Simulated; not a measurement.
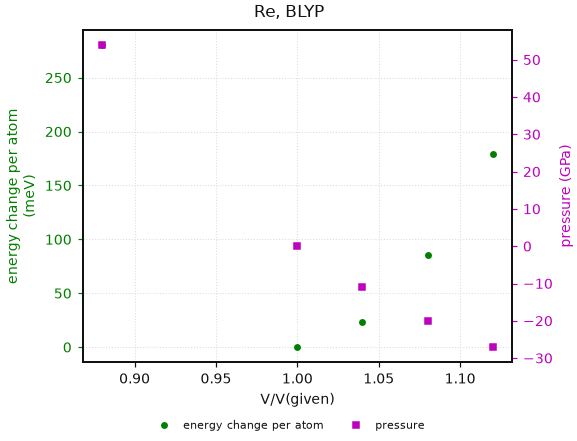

The plot gives the computed energy change per atom and pressure against V/V(given) for Re, space group Im-3m (No. 229).

Cell as given: a = 2.732 Å, b = 2.732 Å, c = 2.732 Å, α = 109.47°, β = 109.47°, γ = 109.47°; 1 atom.

Method: plane-wave DFT, scalar-relativistic PAW made under PBE with cores redone for the functional, no dispersion; the given relaxed cell is scaled uniformly, energy at zero smearing counts from the unscaled cell, pressure at the given Fermi-Dirac smearing is positive in compression. Level: BLYP, no spin polarisation.

```tsv
setting	value
wave cutoff	420 eV
smearing width	0.1 eV
k mesh	16×16×16
```

V(given) is 15.70 Å³/atom.

The points at V/V(given) 0.92 and 0.96 are left out of the plot. What values does the calculation give there?

```tsv
V/V(given)	energy change per atom (meV)	pressure (GPa)
0.92	114	31.85
0.96	26	14.23
```

Cost: 7 timed runs behind this (BLYP equation of state) needed 0.74 to 0.95 s of wall time each (median 0.78 s), on 2 threads (processor not recorded). The program was a development build.
